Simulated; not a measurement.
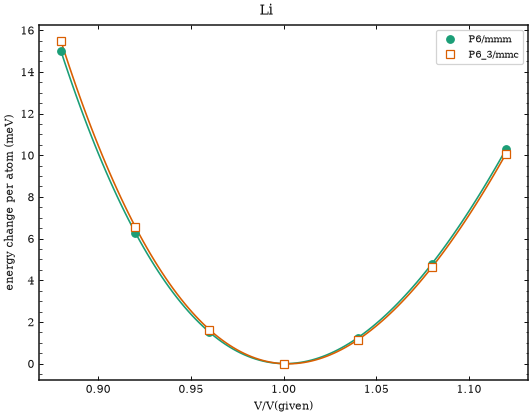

Plotted: energy change per atom against V/V(given), with one curve for each structure, for Li. Each energy curve has its own zero, so the curves don't rank the structures.

How it was computed, with an electronic-structure code: plane-wave DFT, scalar-relativistic PAW made under PBE with cores redone for the functional, no dispersion; the given relaxed cell is scaled uniformly, energy at zero smearing counts from the unscaled cell, pressure at the given Fermi-Dirac smearing is positive in compression. Level: PBEsol, no spin polarisation.

- wave cutoff: 420 eV
- smearing width: 0.1 eV

Settings that differ: P6/mmm: k mesh 8×8×12; P6_3/mmc: k mesh 13×13×7; V(given) differs: P6/mmm 20.23 Å³/atom, P6_3/mmc 20.18 Å³/atom.

Give the values behind the plot as a table.

P6/mmm:
```
V/V(given)  energy change per atom (meV)
      0.88                         14.98
      0.92                          6.29
      0.96                          1.51
      1.00                          0.00
      1.04                          1.24
      1.08                          4.79
      1.12                         10.29
```

P6_3/mmc:
```
V/V(given)  energy change per atom (meV)
      0.88                         15.46
      0.92                          6.57
      0.96                          1.63
      1.00                          0.00
      1.04                          1.14
      1.08                          4.62
      1.12                         10.08
```

Time and hardware: 14 timed runs behind this (PBEsol equation of state; inputs of 2 to 3 atoms) needed 0.8 to 1.6 s of wall time each (median 1 s), on 2 threads of Arm Neoverse V2 or Intel Xeon Platinum 8488C (Sapphire Rapids). The hosts were shared, and the program was a development build.
